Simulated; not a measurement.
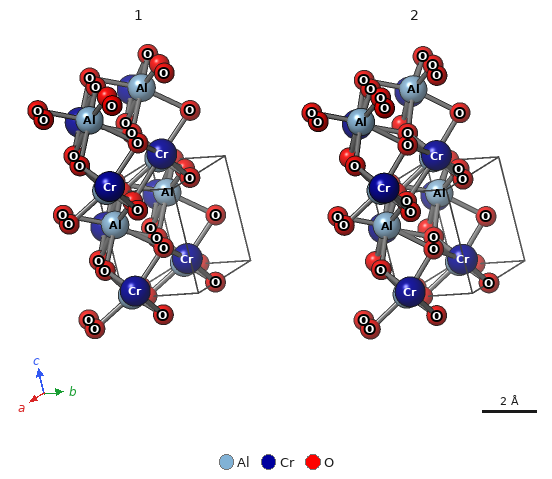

Two geometries of solid AlCrO$_{3}$ (a generated structure, set up in P1) (coarse preliminary run), drawn at one scale. One is the start of a relaxation, the other its converged end. A ball-and-stick model of the cell of the calculation, reduced to other axes, repeated 2 × 1 × 2 with one cell outlined, seen slightly off an axis. Lengths and directions refer to the drawn axes.

Theory: DFT PBE, scalar-relativistic, plane waves, PAW. (plane-wave cutoff 420 eV; k-point mesh 4 × 4 × 4; occupations gaussian; smearing width 0.1 eV; collinear spin; cell and atoms relaxed; force threshold 0.025 eV/Å; at most 60 steps)

Q: Which one is relaxed?

A: Structure 2 is the relaxed one. The largest move relative to the cell is that of an O atom, 0.16 Å roughly along [3 −2 0]. By element the largest moves are O 0.16 Å, Al 0.10 Å, Cr 0.10 Å. The drawn cell changes as follows: a 4.844 → 4.910 Å (+1.3 %), b 4.930 → 4.913 Å (−0.3 %), c 5.286 → 5.293 Å (+0.1 %), α 63.0° → 62.4°, β 63.2° → 62.4°, γ 61.1° → 60.0°; the volume changes by −0.7 %. Near-neighbour distances that change, for instance: Al–O 2.152 → 1.986 Å, Cr–O 1.795 → 1.954 Å, Al–O 2.095 → 1.985 Å, Al–O 2.002 → 1.895 Å. Bond angles that change, for instance: Cr–O–Cr 127.9° → 117.9°, Al–O–Cr 126.7° → 133.4°, Al–O–Cr 125.0° → 131.4°. The space group (tolerance 0.01 Å) goes from P1 (No. 1) to R32 (No. 155). The energy falls by 0.707 eV per cell of the calculation in 4 accepted moves (5 points after the start). The largest force component goes from 3.5 to 0.008 eV/Å. Pressure: 0.82 GPa at the start and −0.01 GPa at the end. The SCF was repeated once at an unchanged geometry on a basis and grid sized afresh for the cell, which shifted the energy by 1.8 meV per cell of the calculation at most. The run took 26 s on 4 threads of Intel(R) Xeon(R) 6975P-C (Granite Rapids), on a shared host, peak memory 0.63 GiB.
